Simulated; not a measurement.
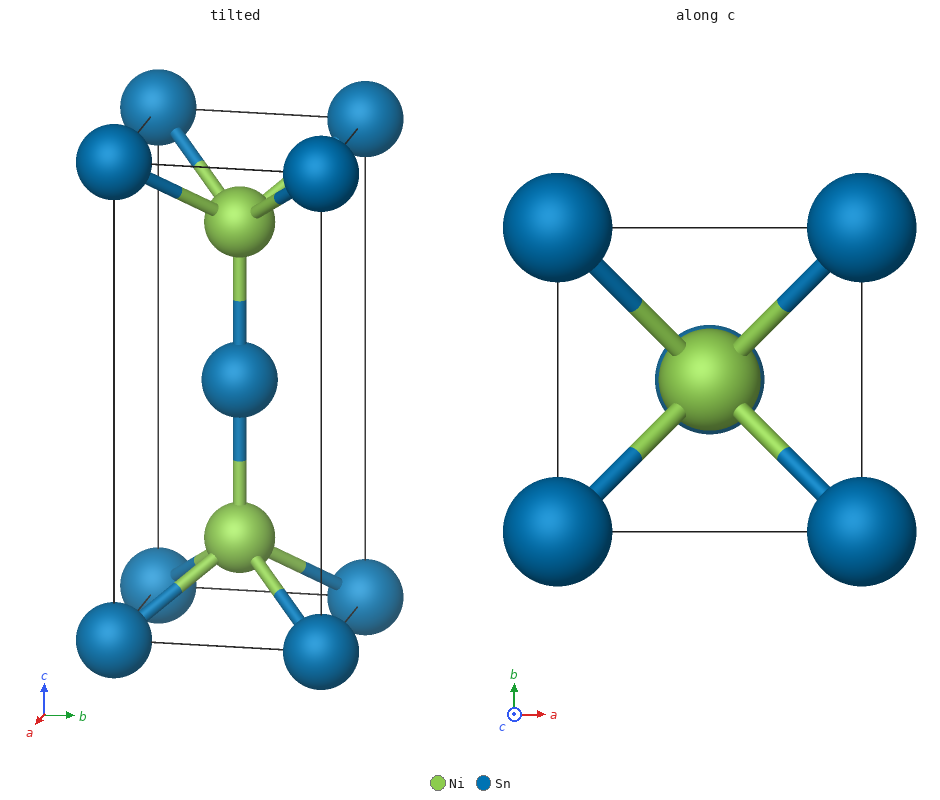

Drawn in the ball-and-stick manner and seen slightly off an axis and along the c axis. The lines enclose the conventional unit cell; boundary atoms appear with their images. Cell: a = 3.23 Å, b = 3.23 Å, c = 7.56 Å, α = 90.00°, β = 90.00°, γ = 90.00°.

The model was built from a random cell made by a generator, so it need not be a real form of the compound. Earlier steps of the study, as a rule a relaxation of our own, may have changed the cell and positions, so they can lie some per cent off the listed ones. An electronic-structure calculation with the program was run on it.

Question: Describe the crystal.

Answer: The solid is NiSn. The atoms follow space group P4/mmm (No. 123); the Bravais lattice is primitive tetragonal. Cell content 2 Ni, 2 Sn; Z = 2. Each Ni has five Sn and one Ni (about 2.5 to 2.6 Å to Sn, 2.6 Å to Ni). Sn takes two kinds of site: 1a with eight Ni in a distorted cubic arrangement at about 2.6 Å; 1d with two Ni in a linear arrangement at about 2.5 Å. The bonds build a three-dimensional framework.

Calculation details: DFT PBE, scalar-relativistic, plane waves, PAW; E_cut = 420 eV, 14×14×6 k-mesh, Gaussian smearing of 0.1 eV, no spin polarisation (a spin-restricted run, not always the ground state).

Question: Predict the gap.

Answer: No gap: in this calculation bands cross the Fermi level.

Question: What charge does Bader's analysis assign to each element?

Answer: Ni -0.27 e; Sn +0.11 to +0.42 e.

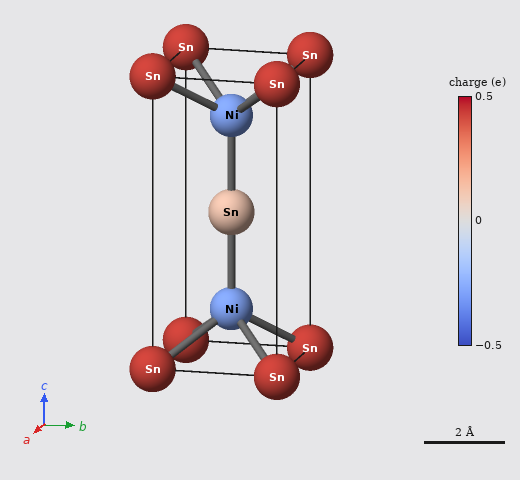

The atoms coloured by those charges. The run's cell of 4 atoms is drawn.

Question: Is the structure relaxed at this level of theory?

Answer: Yes. All forces vanish to within 0.01 eV/Å. The pressure is 0.0 GPa, close to zero.

A run of the PBE single point behind this (4 atoms in its input) took 60 s (wall time) on one thread of Intel Xeon 6975P-C (Granite Rapids), with a peak memory of 0.76 GiB. The command was `dft run input.yaml --threads 1 --pin off --max-ram 2560MiB --backend cpu --events-out ev --progress --plain --runs-dir out`. The host was shared, so the time is rough. The program was a development build.
